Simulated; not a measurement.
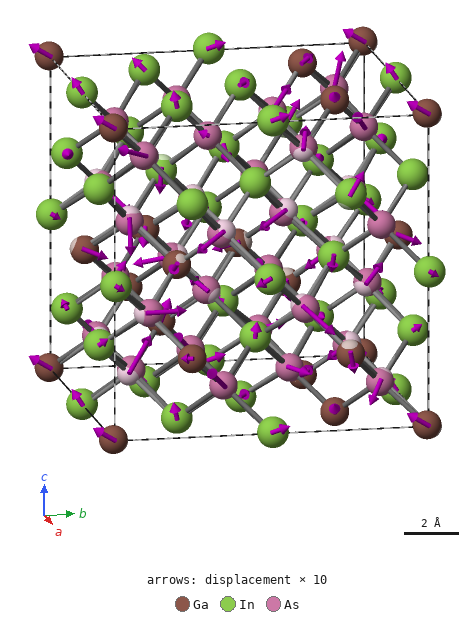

This is a relaxation of a crystal of Ga$_{10}$In$_{22}$As$_{32}$ (a generated structure, set up in P1). The starting structure is drawn faded, the final one solid; purple arrows show the displacements, magnified 10 times.

A ball-and-stick model of the cell of the calculation, seen slightly off an axis.

All numbers below come from DFT, PBEsol, PAW, plane waves. (plane-wave cutoff 420 eV; k-point mesh 1 × 1 × 1; mesh shifted by (0.25, 0.25, 0.25); no spin polarisation; cell relaxed at fixed shape; force threshold 0.03 eV/Å; at most 80 steps)

Question: Which element moves most?

Answer: Arsenic: up to 0.20 Å, against 0.11 Å for gallium.

Question: Describe the change and its energy.

Answer: The energy falls by 2.654 eV per cell of the calculation in 4 geometry steps. The largest force component goes from 1.5 to 0.022 eV/Å. The pressure goes from 0.68 to 0.00 GPa. An As atom moves most relative to the cell: 0.20 Å along [−1 1 1]. Largest moves by element: As 0.20 Å, Ga 0.11 Å, In 0.11 Å. The volume changes by −0.2 %, with a = b = c 11.910 → 11.902 Å (−0.1 %). Among the contacts that change: As–Ga 2.640 → 2.485 Å, As–Ga 2.606 → 2.452 Å, As–Ga 2.616 → 2.475 Å, As–In 2.532 → 2.665 Å. Among the angles between lasting bonds that change: As–In–As 106.6° → 116.1°, Ga–As–Ga 108.8° → 115.7°, As–In–As 108.1° → 114.4°. The space group stays P1 (No. 1). Cost: 5.5 s on 1 × NVIDIA GB200 with 8 threads of Arm Neoverse-V2, peak memory 2.1 GiB.
